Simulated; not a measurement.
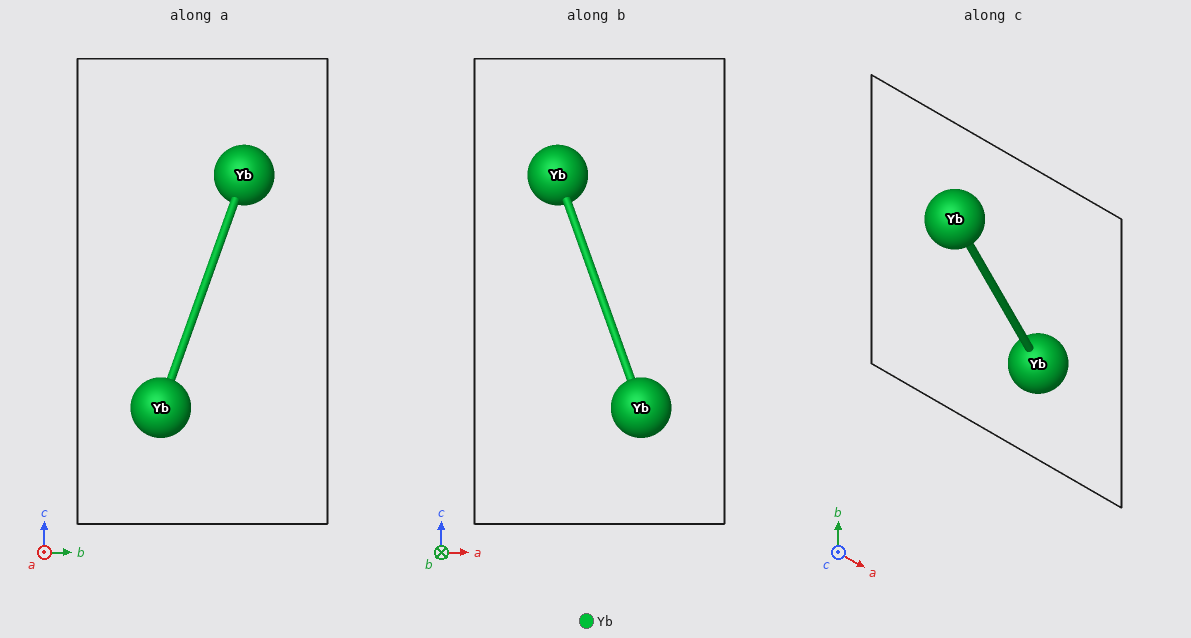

Structure drawing (ball-and-stick), viewed along the a axis, along the b axis and along the c axis. The wireframe shows the conventional unit cell.

Lattice parameters: a = 3.710 Å, b = 3.710 Å, c = 5.980 Å, α = 90.00°, β = 90.00°, γ = 120.00°. Put a along x and b in the xy plane.

> Write down what is shown as a POSCAR file.

```
Yb
1.0
     3.710    0.000    0.000
    -1.855    3.213    0.000
     0.000    0.000    5.980
Yb
2
Direct
  0.3333 0.6667 0.7500
  0.6667 0.3333 0.2500
```

Its origin is a structure type filled with this element by a generator (whether the element takes this form wasn't checked). The geometry comes from a coarse first relaxation with the program, DFT PBE, scalar-relativistic, plane waves, PAW.

Cost: the PBE cell relaxation behind this (2 atoms in its input) took 8 s (wall time) on 2 threads (processor not recorded). The program was a development build.
